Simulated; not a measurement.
**Single-point calculation of MoTe₂**

System: MoTe₂ (slab, 3 atoms in the cell).
Method: DFT PBE+D3(BJ), scalar-relativistic, plane waves, PAW, no spin polarisation.

Figures and captions count atoms from 1; the log counts them from 0 in places.

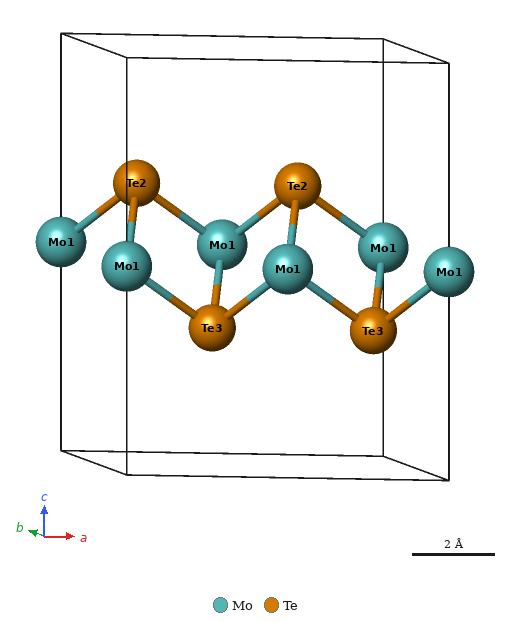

Figure 1. The structure as given in the input (ball-and-stick view of the 2 × 1 repeat of the cell, with the vacuum cut short, seen slightly off an axis; atoms are numbered from 1 in the order of the input).

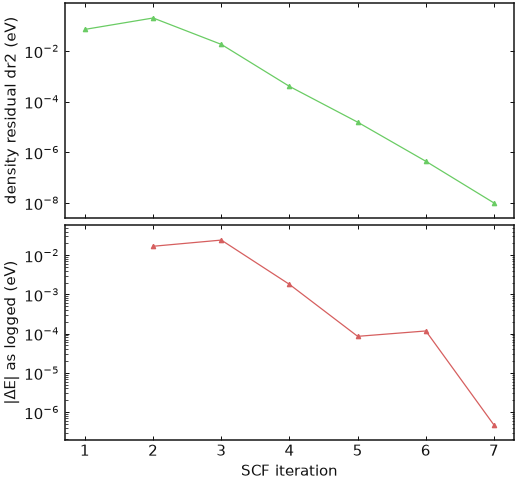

Figure 2. Convergence of the self-consistent field: density residual dr2 and size of the energy change against the SCF iteration. The residual comes down, with one marked jump up, by a factor of about 3, at step 2.

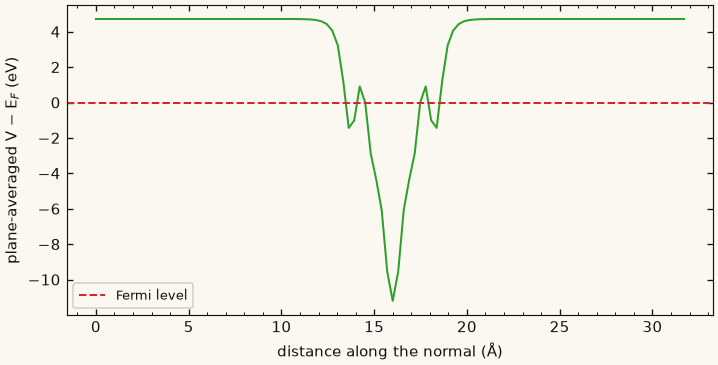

Figure 3. Plane average of the electrostatic potential energy of an electron across the cell, from the Fermi level. The vacuum level lies 4.72 eV above the Fermi level.

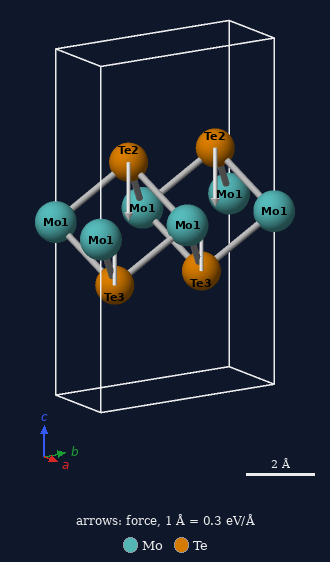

Figure 4. Forces on the atoms as white arrows (ball-and-stick view of the 1 × 2 repeat of the cell, with the vacuum cut short, seen slightly off an axis; atoms are numbered from 1 in the order of the input). The largest act on Te2, Te3 (0.53 eV/Å). The geometry is not a stationary point of this energy.

The input that produced these results follows, with the program's output.

### Input
```yaml
crystal:
  lattice:
    - [3.97044384, 0.0, 0.0]
    - [-1.98522192, 3.4385052297, 0.0]
    - [0.0, 0.0, 32.0]
  atoms:
    - { symbol: Mo, position: [0.0, 0.0, 0.5] }
    - { symbol: Te, position: [0.3333333333, 0.6666666667, 0.5526183728] }
    - { symbol: Te, position: [0.6666666667, 0.3333333333, 0.4473816272] }
  periodic: [true, true, false]
basis:
  ecutwfc: 420
kpoints:
  mp_grid: { grid: [6, 6, 1] }
hamiltonian:
  xc: pbe
  dispersion: d3bj
scf:
  occupations: { method: gaussian, width: 0.1 }
output:
  forces: true
  stress: true
  eigenvalues: true
```

Run as:
```bash
dft run input.yaml --threads 2 --pin off --max-ram 5120MiB --backend cpu --events-out ev --progress --plain --runs-dir out
```

### Output
```
Engine: dft, x86_64-unknown-linux-gnu
Pseudopotentials: kind: paw
Pseudopotential: Mo, paw, valence charge 14, recommended cutoff 420 eV (normal), Mo.paw
Pseudopotential: Te, paw, valence charge 16, recommended cutoff 420 eV (normal), Te.paw
Functional definition: PBE
  parameter kappa = 0.804
  parameter beta = 0.06672455060314922
  exchange = pbe_x(kappa = kappa, mu = beta*pi^2/3)
  correlation = pbe_c(beta = beta)
Crystal: 3 atoms, lattice volume = 436.877 Å³
Basis set: ecut = 420 eV, 8615 PW (Γ), exchange–correlation on 54×54×432 points (8 copies of the dense FFT grid, shifted against one another)
Bands: 28, of which v1, the nominal top of the filled ones, is band 23 counted from 1 (22 counted from 0)
Symmetry: 12 space group operations
Space group: P-3m1 (ITA 164), of the structure as read, at distance tolerance 7.6e-5 Å
k-points: 7 of 36
Non-local potential: Mo, projectors of the file, l = 0: 3, l = 1: 2, l = 2: 2, l = 3: 1
Non-local potential: Te, projectors of the file, l = 0: 2, l = 1: 2, l = 2: 2, l = 3: 2
PAW form: soft (Blöchl's): semilocal exchange-correlation on the pseudo side does not see the compensation charge
PAW one-centre angular grid: Mo, 590 points (default); XC on 64 Gauss nodes
PAW one-centre angular grid: Te, 590 points (default); XC on 64 Gauss nodes
Initial density: superposition of atomic densities (neutral atoms: chi_scale 0, normalization atom), corrected by the library's trained network
Initial wavefunctions: pseudopotential atomic-orbital guess
Functional: x = pbe(κ = 0.804, μ = 0.2195149727645171), c = pbe(β = 0.06672455060314922)
SCF iter   1: F=—  HF=-18916.660441 eV  |F-HF|=—  |Δ(HF+E_count)|=         —  Δρ=4.11e-3  dr2=7.09e-2  ethr=1.77e-3  ⟨swp⟩=12.9  Hψ=1318  notcnv=0
preconditioner: auto → LDOS  [insulator: Δε(μ)=0.156 eV  Ē_g=6.311 eV  σ=0.100 eV  W_gap=0.73  n_scr=48 (ndim 8)  ℏωp=7.5 eV  f_vac=0.767  D(μ)=1.36/eV (n_scr^D=6)  ε∞_Penn≈2.4  β→1.0]
SCF iter   2: F=—  HF=-18916.677327 eV  |F-HF|=—  |Δ(HF+E_count)|=   1.69e-2  Δρ=4.78e-3  dr2=2.00e-1  ethr=1.54e-4  ⟨swp⟩=3.0  Hψ=480  notcnv=0  defer=1
SCF iter   3: F=—  HF=-18916.653038 eV  |F-HF|=—  |Δ(HF+E_count)|=   2.43e-2  Δρ=1.17e-3  dr2=1.81e-2  ethr=1.54e-4  ⟨swp⟩=2.9  Hψ=326  notcnv=0  defer=1
SCF iter   4: F=—  HF=-18916.651233 eV  |F-HF|=—  |Δ(HF+E_count)|=   1.80e-3  Δρ=3.88e-4  dr2=3.96e-4  ethr=3.93e-5  ⟨swp⟩=2.4  Hψ=300  notcnv=0  defer=1
SCF iter   5: F=—  HF=-18916.651148 eV  |F-HF|=—  |Δ(HF+E_count)|=   8.53e-5  Δρ=7.20e-5  dr2=1.53e-5  ethr=8.61e-7  ⟨swp⟩=3.0  Hψ=323  notcnv=0  defer=1
SCF iter   6: F=—  HF=-18916.651264 eV  |F-HF|=—  |Δ(HF+E_count)|=   1.17e-4  Δρ=8.57e-6  dr2=4.36e-7  ethr=3.33e-8  ⟨swp⟩=3.7  Hψ=445  notcnv=0  defer=1
SCF iter   7: F=-18916.651265 eV  HF=-18916.651265 eV  |F-HF|=9.24e-8  |Δ(HF+E_count)|=   4.66e-7  Δρ=1.93e-6  dr2=9.82e-9  ethr=2.17e-10  ⟨swp⟩=12.7  Hψ=1128  notcnv=0
SCF 1 converged in 7 iterations: F = -18916.651265 eV  dr2 = 9.82e-9
  greatest PAW one-centre occupation: 0.998 electrons in one spin orbital (limit 2), on the Mo atom at site 0 (counted from 0), in its partial waves of l = 0
SCF converged after 7 iterations
Free energy (F): -18916.651265 eV
Harris-Foulkes:  -18916.651265 eV  (|F-HF|=9.24e-8)
Internal energy: -18916.642771 eV  (E = F + TS)
E sigma→0 (E₀):  -18916.647018 eV
Entropy (-TS):   -0.008494 eV (-2.831 meV/atom)
Fermi energy:    -4.717773 eV
--- Per-component energies (eV) ---
  E_band       = -1363.394514
  E_kinetic    = 794.479298
  E_local      = -91734.930293  (includes V_loc(G=0)·N_el)
  E_nonlocal   = -476.321971
  E_hartree    = 45694.869434
  E_xc         = -427.757331
  E_vxc        = -431.445620  (∫ρ·V_xc dr)
  E_paw        = -12526.658490  (= ΣΔE_a)
  E_vpaw       = -904.922494  (= ΣTr[D̂ρ^β])
  E_aug_tail   = -0.000355  (compensation charges beyond the density's cutoff)
  E_ewald      = 39760.779531
  E_disp       = -1.102594  (pairwise vdW)
  E_smearing   = -0.008494  (= −TS)
  E_closure    = 0.000000  (closes the sum)
  Σ components = -18916.651265   (vs F -18916.651265, Δ=0.00e0)
--- Forces (eV/Å), atoms counted from 1 ---
  atom   1  Mo     0.00000000     0.00000000     0.00000000
  atom   2  Te    -0.00000000     0.00000000    -0.52819856
  atom   3  Te    -0.00000000    -0.00000000     0.52819856
  max |Σ_I F_I| component: 4.63e-18 eV/Å
--- 2D stress c σ (N/m, compression-positive) ---
       -7.884520       0.000000       0.000000
       -0.000000      -7.884520       0.000000
        0.000000       0.000000       0.000000
  P = ½ c Tr σ = -7.8845 N/m
--- Band table (eV; the first three rows and the last of 7) ---
  k-point 0: bands = ["-66.0506", "-41.4787", "-41.4787", "-41.4686", "-41.4686", "-41.4171", "-41.4171", "-41.4127", "-41.4127", "-41.3863", "-41.3862", "-40.1510", "-40.1510", "-39.9532", "-16.6287", "-15.7230", "-9.0022", "-7.4945", "-7.4945", "-5.9921", "-5.3793", "-5.3793", "-4.7910", "-4.4376", "-4.4376", "-1.7660", "-1.7660", "-0.8147"]
  k-point 1: bands = ["-66.0502", "-41.4766", "-41.4761", "-41.4704", "-41.4675", "-41.4191", "-41.4181", "-41.4133", "-41.4120", "-41.3857", "-41.3855", "-40.1625", "-40.1527", "-39.9479", "-16.3845", "-15.6308", "-8.7037", "-7.9980", "-7.3966", "-6.5721", "-5.8582", "-5.6226", "-5.1932", "-4.1297", "-4.1210", "-2.7986", "-2.0335", "-0.2748"]
  k-point 2: bands = ["-66.0495", "-41.4745", "-41.4723", "-41.4707", "-41.4653", "-41.4224", "-41.4203", "-41.4133", "-41.4115", "-41.3846", "-41.3839", "-40.1856", "-40.1561", "-39.9372", "-15.8052", "-15.4322", "-8.7949", "-8.3078", "-7.7658", "-7.3618", "-6.1806", "-6.0747", "-5.4717", "-4.3490", "-4.0812", "-2.4435", "-2.0437", "-0.2840"]
  k-point 6: bands = ["-66.0490", "-41.4754", "-41.4675", "-41.4675", "-41.4658", "-41.4207", "-41.4207", "-41.4175", "-41.4131", "-41.3833", "-41.3833", "-40.1806", "-40.1806", "-39.9293", "-15.2694", "-15.2694", "-8.6606", "-8.4772", "-8.4772", "-7.1955", "-7.1557", "-7.1557", "-4.7706", "-4.3121", "-4.3121", "-2.5943", "-2.5943", "0.2824"]
```

### Key numbers

| quantity | value |
| --- | --- |
| outcome | converged |
| electrons treated | 46 |
| free energy | −18916.6513 eV |
| vacuum level above the Fermi level, top face | 4.72 eV |
| vacuum level above the Fermi level, bottom face | 4.72 eV |
| Fermi energy | −4.718 eV |
| gap on the k-point mesh | 0.10 eV |
| work function (upper face) | 4.72 eV |
| largest force (length of the vector) | 0.528 eV/Å |
| hardware | 2 threads of AMD EPYC (Zen 5), 64 GiB of memory available, shared host |
| wall time | 1.6 s (CPU time 3 s) |
| peak memory | 0.67 GiB |
